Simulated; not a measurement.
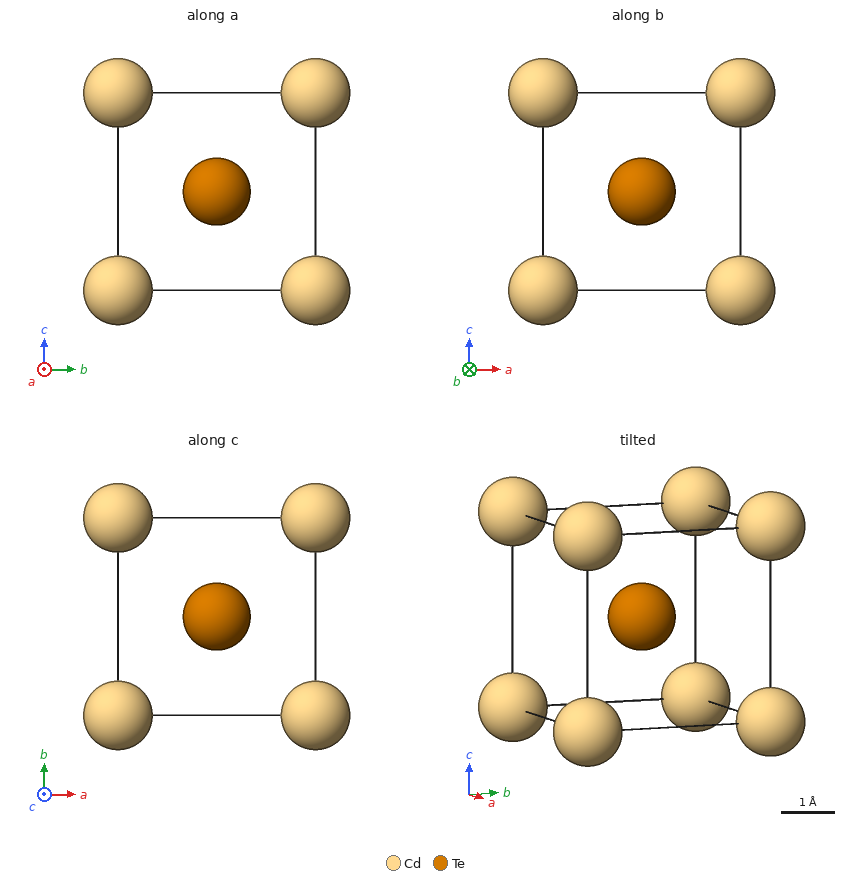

Spheres-only drawing of the structure, looking along the a axis, along the b axis, along the c axis and slightly off an axis. The conventional unit cell is drawn as a box.

Lattice parameters: a = 3.761 Å, b = 3.761 Å, c = 3.761 Å, α = 90.00°, β = 90.00°, γ = 90.00°.

**Give the structure in the form of a table of Wyckoff sites.**

Space group Pm-3m (No. 221).
```
atom  site       x       y       z
  Cd    1a  0.0000  0.0000  0.0000
  Te    1b  0.5000  0.5000  0.5000
```

Provenance: a structure type filled with these elements by a generator (whether the compound takes this form wasn't checked). Earlier steps of the study may have refined or changed the cell and positions. It was run through an electronic-structure code as a DFT input.

Timing: the HSE06 single point behind this (2 atoms in its input) took 5 s of wall time on 4 threads (processor not recorded). The program was a development build.
